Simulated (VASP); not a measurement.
# MgSe: band-structure calculation (part 1 of 2)

- system: MgSe (2 atoms in the cell)
- method: DFT, r2SCAN, plane waves, PAW (VASP 6.6.1)

The structure was built on a prototype by a generator. The geometry comes from this level: r2SCAN (a point of a series of strains).

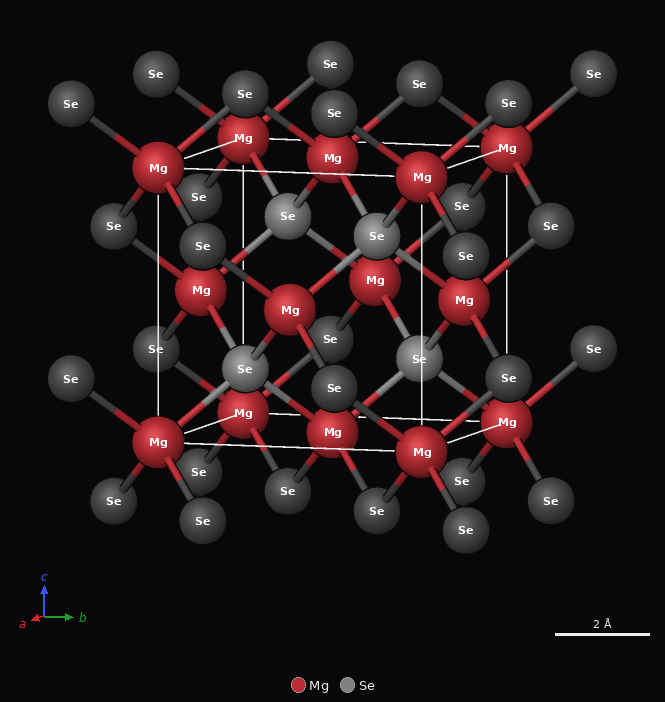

Figure 1. The structure (ball-and-stick view of the cell 4 times as large as that of the calculation, set on its symmetry axes, seen slightly off an axis; neighbours outside the cell are drawn fainter). An atom can appear more than once, as a periodic image.

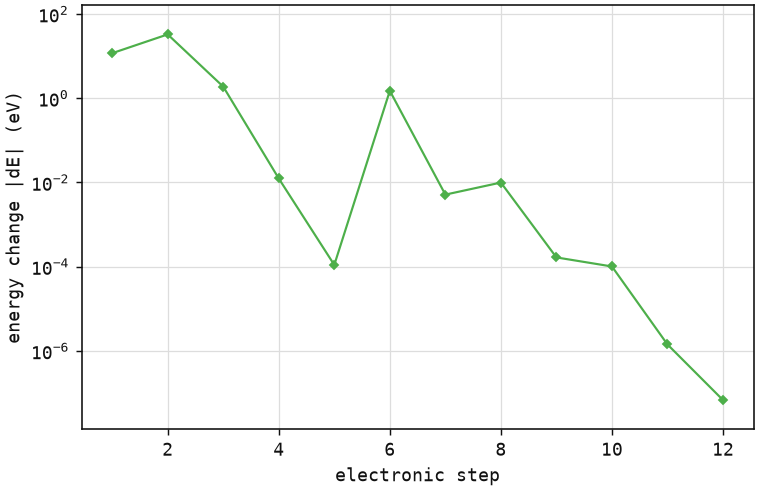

Figure 2. Convergence of the self-consistent field: energy change |dE| against the electronic step. It takes 12 electronic steps. The density is held fixed in the first few steps, and dE rises again when its update begins.

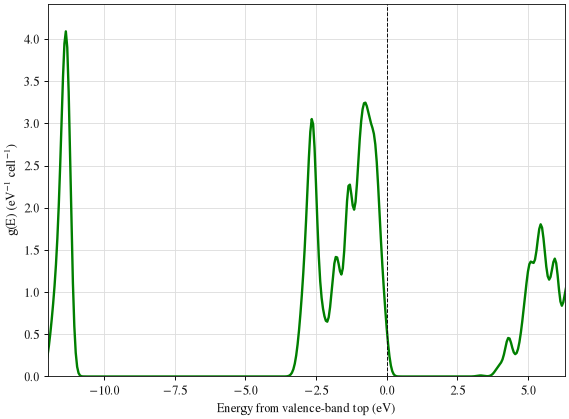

Figure 3. Density of states (the curve is built from the levels of the k mesh with Gaussians 0.3 eV wide, which also blur the band edges), with energies from the valence-band top. There is a gap of 3.32 eV on the k-point mesh. Small ripples come from the finite k-point mesh.

The input and output of the run follow.

**INCAR**
```
ENCUT = 520.000000
SIGMA = 0.010000
EDIFF = 1.00e-07
ALGO = Normal
METAGGA = R2SCAN
PREC = Accurate
IBRION = -1
ISIF = 2
ISMEAR = 0
NBANDS = 11
NELM = 120
NSW = 0
LASPH = .TRUE.
LCHARG = .TRUE.
LELF = .TRUE.
LWAVE = .FALSE.
LREAL = .FALSE.
```

**KPOINTS**
```
KPOINTS created by Atomic Simulation Environment
0
Gamma
8 8 8
0 0 0
```

**KPOINTS_OPT**
```
special points
6
Reciprocal
0.0000000000 0.0000000000 0.0000000000 1
-0.5000000000 -0.5000000000 0.0000000000 1
-0.3750000000 -0.3750000000 0.2500000000 1
-0.3750000000 0.0000000000 0.3750000000 1
0.0000000000 0.0000000000 0.5000000000 1
-0.5000000000 -0.2500000000 0.2500000000 1
```

**POSCAR**
```
Mg Se
 1.0000000000000000
    -0.0000000000000000    2.9735414862069010    2.9735414862069010
     2.9735414862069010    0.0000000000000000    2.9735414862069010
     2.9735414862069010    2.9735414862069010    0.0000000000000000
 Mg  Se
   1   1
Cartesian
  0.0000000000000000  0.0000000000000000 -0.0000000000000000
  1.4867707431034505  1.4867707431034505  1.4867707431034505
```

Launch command:
```bash
mpirun -np 1 vasp_std
```

**OSZICAR**
```
N       E                     dE             d eps       ncg     rms          rms(c)
DAV:   1     0.116990497869E+02    0.11699E+02   -0.34058E+03   646   0.592E+02
DAV:   2    -0.209872699060E+02   -0.32686E+02   -0.31531E+02   766   0.958E+01
DAV:   3    -0.228667088480E+02   -0.18794E+01   -0.18772E+01   766   0.265E+01
DAV:   4    -0.228791015461E+02   -0.12393E-01   -0.12392E-01   753   0.259E+00
DAV:   5    -0.228792113808E+02   -0.10983E-03   -0.10983E-03   800   0.235E-01    0.335E+00
DAV:   6    -0.213829572242E+02    0.14963E+01   -0.99899E-01   665   0.466E+00    0.231E+00
DAV:   7    -0.213880841111E+02   -0.51269E-02   -0.26856E-01   713   0.231E+00    0.110E+00
DAV:   8    -0.213980004862E+02   -0.99164E-02   -0.10174E-02   760   0.696E-01    0.123E-01
DAV:   9    -0.213981658330E+02   -0.16535E-03   -0.10916E-03   776   0.144E-01    0.762E-02
DAV:  10    -0.213982666143E+02   -0.10078E-03   -0.13602E-04   707   0.954E-02    0.281E-02
DAV:  11    -0.213982680309E+02   -0.14166E-05   -0.31374E-06   749   0.115E-02    0.414E-03
DAV:  12    -0.213982679631E+02    0.67756E-07   -0.29691E-07   747   0.302E-03
   1 F= -.21398268E+02 E0= -.21398268E+02  d E =-.963517E-13
       N       E                     dE             ncg
DAV:   1     0.308847484769E+03   -0.14296E+04      132
DAV:   2     0.124671715121E+03   -0.18418E+03      153
DAV:   3     0.114548132635E+03   -0.10124E+02      184
DAV:   4     0.114497237274E+03   -0.50895E-01      153
DAV:   5     0.114496668728E+03   -0.56855E-03      170
DAV:   6     0.114496657556E+03   -0.11173E-04      153
DAV:   7     0.114496657309E+03   -0.24696E-06      172
DAV:   8     0.114496657304E+03   -0.50051E-08      134
```

**Parts of OUTCAR**
```
k-points           NKPTS =     29   k-points in BZ     NKDIM =     29   number of bands    NBANDS=     11

   NELECT =       8.0000    total number of electrons

   dimension x,y,z NGX =    32 NGY =   32 NGZ =   32
   dimension x,y,z NGXF=    64 NGYF=   64 NGZF=   64

  energy-cutoff  :      520.00
  volume of cell :       52.58
      direct lattice vectors                 reciprocal lattice vectors
     0.000000000  2.973541486  2.973541486    -0.168149663  0.168149663  0.168149663
     2.973541486  0.000000000  2.973541486     0.168149663 -0.168149663  0.168149663
     2.973541486  2.973541486  0.000000000     0.168149663  0.168149663 -0.168149663

 k-points in reciprocal lattice and weights: KPOINTS created by Atomic Simulation Env
   0.00000000  0.00000000  0.00000000       0.002
   0.12500000  0.00000000  0.00000000       0.016
   0.25000000  0.00000000  0.00000000       0.016
   0.37500000  0.00000000  0.00000000       0.016
   0.50000000  0.00000000  0.00000000       0.008
   0.12500000  0.12500000  0.00000000       0.012
   0.25000000  0.12500000  0.00000000       0.047
   0.37500000  0.12500000  0.00000000       0.047
   0.50000000  0.12500000  0.00000000       0.047
  -0.37500000  0.12500000  0.00000000       0.047
  -0.25000000  0.12500000  0.00000000       0.047
  -0.12500000  0.12500000  0.00000000       0.023
   0.25000000  0.25000000  0.00000000       0.012
   0.37500000  0.25000000  0.00000000       0.047
   0.50000000  0.25000000  0.00000000       0.047
  -0.37500000  0.25000000  0.00000000       0.047
  -0.25000000  0.25000000  0.00000000       0.023
   0.37500000  0.37500000  0.00000000       0.012
   0.50000000  0.37500000  0.00000000       0.047
  -0.37500000  0.37500000  0.00000000       0.023
   0.50000000  0.50000000  0.00000000       0.006
   0.37500000  0.25000000  0.12500000       0.047
   0.50000000  0.25000000  0.12500000       0.094
  -0.37500000  0.25000000  0.12500000       0.047
   0.50000000  0.37500000  0.12500000       0.047
  -0.37500000  0.37500000  0.12500000       0.094
  -0.25000000  0.37500000  0.12500000       0.047
  -0.37500000  0.50000000  0.12500000       0.023
  -0.25000000  0.50000000  0.25000000       0.012

 E-fermi :   0.4020

 k-point     1 :       0.0000    0.0000    0.0000
  band No.  band energies     occupation
      1     -11.6437      2.00000
      2       0.3576      2.00000
      3       0.3576      2.00000
      4       0.3576      2.00000
      5       3.6757      0.00000
      6       8.1238      0.00000
      7       8.1238      0.00000
      8       8.1238      0.00000
      9      11.2919      0.00000
     10      11.2919      0.00000
     11      12.9796      0.00000

 k-point     2 :       0.1250    0.0000    0.0000
  band No.  band energies     occupation
      1     -11.5681      2.00000
      2      -0.3714      2.00000
      3       0.2975      2.00000
      4       0.2975      2.00000
      5       4.3793      0.00000
      6       7.9632      0.00000
      7       8.3048      0.00000
      8       8.3048      0.00000
      9      10.7488      0.00000
     10      10.7488      0.00000
     11      12.8379      0.00000

 k-point     3 :       0.2500    0.0000    0.0000
  band No.  band energies     occupation
      1     -11.3742      2.00000
      2      -1.5784      2.00000
      3       0.1620      2.00000
      4       0.1620      2.00000
      5       5.1969      0.00000
      6       8.1791      0.00000
      7       8.3698      0.00000
      8       8.3698      0.00000
      9      10.7579      0.00000
     10      10.7579      0.00000
     11      11.9934      0.00000

 k-point     4 :       0.3750    0.0000    0.0000
  band No.  band energies     occupation
      1     -11.1610      2.00000
      2      -2.5043      2.00000
      3       0.0382      2.00000
      4       0.0382      2.00000
      5       5.3054      0.00000
      6       8.0426      0.00000
      7       8.0426      0.00000
      8       8.9193      0.00000
      9      12.0591      0.00000
     10      12.0776      0.00000
     11      12.0776      0.00000

 k-point     5 :       0.5000    0.0000    0.0000
  band No.  band energies     occupation
      1     -11.0658      2.00000
      2      -2.8491      2.00000
      3      -0.0102      2.00000
      4      -0.0102      2.00000
      5       5.2609      0.00000
      6       7.8799      0.00000
      7       7.8799      0.00000
      8       9.1560      0.00000
      9      12.8473      0.00000
     10      13.8543      0.00000
     11      13.8543      0.00000

 k-point     6 :       0.1250    0.1250    0.0000
  band No.  band energies     occupation
      1     -11.5430      2.00000
      2      -0.3712      2.00000
      3       0.1586      2.00000
      4       0.1586      2.00000
      5       4.6322      0.00000
      6       7.5410      0.00000
      7       8.5867      0.00000
      8       8.5867      0.00000
      9       9.7191      0.00000
     10      11.5546      0.00000
     11      13.9294      0.00000

 k-point     7 :       0.2500    0.1250    0.0000
  band No.  band energies     occupation
      1     -11.3882      2.00000
      2      -1.2749      2.00000
      3      -0.0235      2.00000
      4       0.0162      2.00000
      5       5.4511      0.00000
      6       7.3139      0.00000
      7       8.3962      0.00000
      8       8.9221      0.00000
      9       9.8135      0.00000
     10      11.6676      0.00000
     11      13.2602      0.00000

 k-point     8 :       0.3750    0.1250    0.0000
  band No.  band energies     occupation
      1     -11.1790      2.00000
      2      -2.2005      2.00000
      3      -0.2056      2.00000
      4      -0.1414      2.00000
      5       5.7629      0.00000
      6       7.4393      0.00000
      7       8.3988      0.00000
      8       8.6936      0.00000
      9      11.0871      0.00000
     10      12.7142      0.00000
     11      12.8840      0.00000

 k-point     9 :       0.5000    0.1250    0.0000
  band No.  band energies     occupation
      1     -11.0402      2.00000
      2      -2.6978      2.00000
      3      -0.4147      2.00000
      4      -0.1394      2.00000
      5       5.7871      0.00000
      6       7.1969      0.00000
      7       8.3468      0.00000
      8       9.4392      0.00000
      9      11.9706      0.00000
     10      13.7214      0.00000
     11      13.7990      0.00000

 k-point    10 :      -0.3750    0.1250    0.0000
  band No.  band energies     occupation
      1     -11.0719      2.00000
      2      -2.5870      2.00000
      3      -0.4955      2.00000
      4      -0.0205      2.00000
      5       5.8760      0.00000
      6       7.3040      0.00000
      7       8.2620      0.00000
      8       9.2995      0.00000
      9      11.6996      0.00000
     10      12.6749      0.00000
     11      13.8721      0.00000
```

Cost: a run of the r2SCAN single point behind this (2 atoms in its input) took 34 s (wall time) on one MPI rank of Intel Xeon Platinum 8488C. The host was shared with other jobs.
